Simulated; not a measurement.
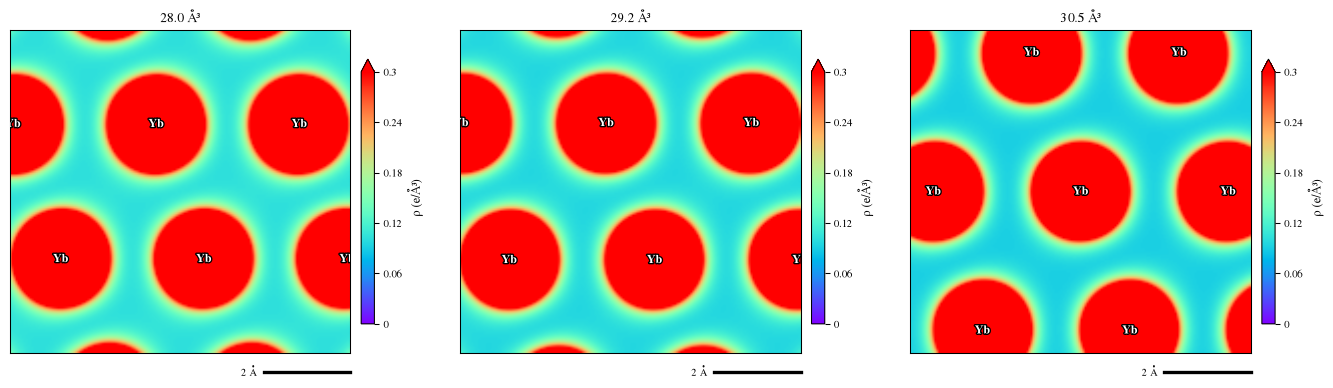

Yb. The valence charge density (pseudo) of cells scaled evenly to different volumes (given per atom above each panel), on the (001) plane of each (indices in the axes of the cell below), at one length scale and on one colour scale.

A generated structure, not necessarily the stable one; computed without spin polarisation; no Hubbard U on the f states and no spin–orbit coupling.

Method: DFT, PBEsol, plane waves (420 eV) with PAW, scalar-relativistic.

The largest cell:

```
CELL_PARAMETERS angstrom
-2.07252 2.07252 2.07252
2.07252 -2.07252 2.07252
2.07252 2.07252 -2.07252
ATOMIC_POSITIONS crystal
Yb 0.00000 0.00000 0.00000
```

| volume (Å³/atom) | Yb–Yb contact in the plane (Å) | ρ at its midpoint (e/Å³) | pressure (GPa) | 
| --- | --- | --- | --- |
| 27.98 | 3.312 | 0.107 | 3.8 | 
| 29.25 | 3.362 | 0.100 | 2.3 | 
| 30.52 | 3.410 | 0.095 | 1.0 | 
| 33.07 | 3.502 | ? | ? | 
| 35.61 | 3.590 | 0.078 | −2.1 | 

Question: Estimate the missing row, and compare with the calculation.

Answer: Over the known rows ln ρ falls by 1.12 per Å of Yb–Yb distance (a least-squares line), which gives 0.086 e/Å³ at 3.502 Å; the calculation gives 0.085 e/Å³. For the pressure, a straight line in volume between the neighbouring rows gives −0.6 GPa; the calculation gives −0.9, lower because pressure rises ever faster on compression.

Cost: 5 timed runs behind this (PBEsol equation of state) needed 1.1 to 1.2 s of wall time each (median 1.1 s), on 2 threads of Intel Xeon 6975P-C (Granite Rapids). Launch command: `dft run input.yaml --threads 2 --pin off --max-ram 5120MiB --backend cpu --events-out ev --progress --plain --runs-dir out`. The hosts were shared with other jobs. The program was a development build.
